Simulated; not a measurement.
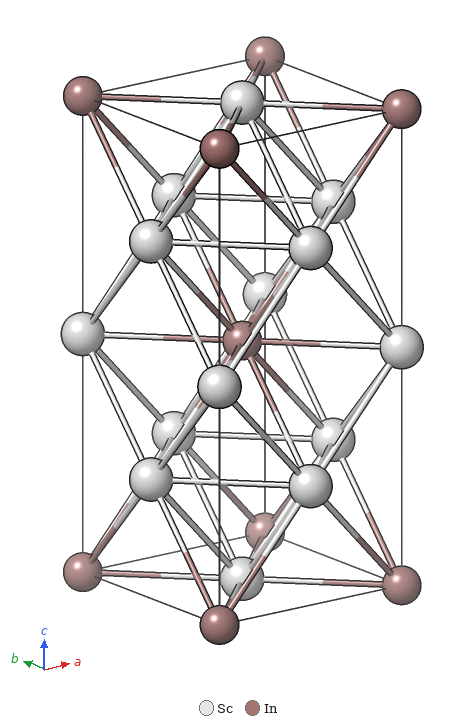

The image is a ball-and-stick drawing of a crystal, viewed from a general direction. The frame is the conventional unit cell; atoms at its boundary are shown with their periodic copies.

The composition is Sc3In.

Question: To which atoms is each In bonded?

Answer: Each In has twelve Sc in a cuboctahedral arrangement.

Question: Describe the bonded network.

Answer: The bonds build a three-dimensional framework.

The structure comes from a textbook structure type filled with these elements (whether it is the usual form wasn't checked). It is drawn as it came out of a relaxation with the program, DFT PBE, scalar-relativistic, plane waves, PAW.

Cost: the PBE cell relaxation behind this (4 atoms in its input) needed 4.9 min of wall time on one thread of Intel Xeon Platinum 8488C (Sapphire Rapids), with a peak memory of 1 GiB. The host was shared, and the program was a development build.
